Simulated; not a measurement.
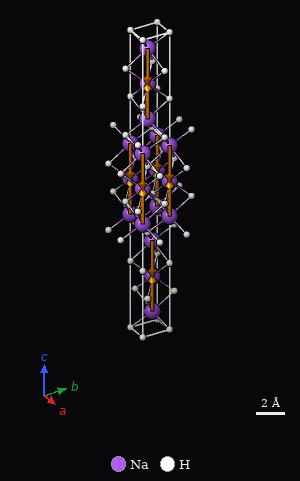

This is a relaxation of crystalline NaH (a generated structure, set up in R-3m) (coarse preliminary run). The starting structure is drawn; orange arrows show the displacements (the part carried along by the change of the cell is left out), 20 times their true length.

Style: ball-and-stick. Shown: the conventional cell (3 times the calculation's cell), slightly off an axis. Lengths and directions refer to the drawn axes.

These are results of DFT PBE, scalar-relativistic, plane waves, PAW, not measurements.

Input file:
```yaml
crystal:
  lattice:
    - [1.47395142, 0.85098625, 7.56885608]
    - [-1.47395142, 0.85098625, 7.56885608]
    - [0.0, -1.7019725, 7.56885608]
  atoms:
    - { symbol: Na, position: [0.5, 0.5, 0.5] }
    - { symbol: Na, position: [0.61870998, 0.61870998, 0.61870998] }
    - { symbol: Na, position: [0.38129002, 0.38129002, 0.38129002] }
    - { symbol: H, position: [0.0, 0.0, 0.0] }
    - { symbol: H, position: [0.776636, 0.776636, 0.776636] }
    - { symbol: H, position: [0.223364, 0.223364, 0.223364] }
basis:
  ecutwfc: 420
kpoints:
  mp_grid: { grid: [6, 6, 6] }
hamiltonian:
  xc: pbe
scf:
  occupations: { method: gaussian, width: 0.1 }
  lower_state_search: "off"
output:
  forces: true
  stress: true
  eigenvalues: true
relax:
  adjacent_minimum: "off"
  f_tol: 0.04
  max_steps: 70
  cell: { stress_tol: 0.4 }
```

Run as
```bash
dft run input.yaml --threads 1 --pin off --max-ram 2560MiB --backend cpu --events-out ev --progress --plain --runs-dir out
```

> Describe the change and its energy.

The largest moves relative to the cell, 0.15 Å, are those of Na2 and Na3. Na3 goes along +c. H stays in place. Cell: a = b 2.948 → 3.356 Å (+13.8 %), c 22.707 → 25.974 Å (+14.4 %). Volume +48.2 %. Some distances before and after: Na2–Na3 2.764 → 3.394 Å, Na1–Na1 2.948 → 3.356 Å, Na2–H4 2.021 → 2.386 Å, Na1–H5 2.134 → 2.432 Å. Bond angles that change, for instance: H4–Na2–H6 173.0° → 178.6°, Na2–H4–Na3 86.3° → 90.6°, H4–Na2–H4 93.7° → 89.4°. The space group stays R-3m (No. 166). After 5 accepted moves (7 points after the start) the energy has fallen by 1.424 eV per cell of the calculation. Largest force component: 1.3 eV/Å at the start, 0.013 eV/Å at the end. The pressure goes from 20.15 to 0.24 GPa. The SCF was repeated twice at an unchanged geometry on a basis and grid sized afresh for the cell, which shifted the energy by 56.4 meV per cell of the calculation at most.

The PBE cell relaxation behind this (6 atoms in its input) took 22 s of wall time on one thread of Arm Neoverse V1, with a peak memory of 0.34 GiB. The host was shared, so the time is rough. The program was a development build.
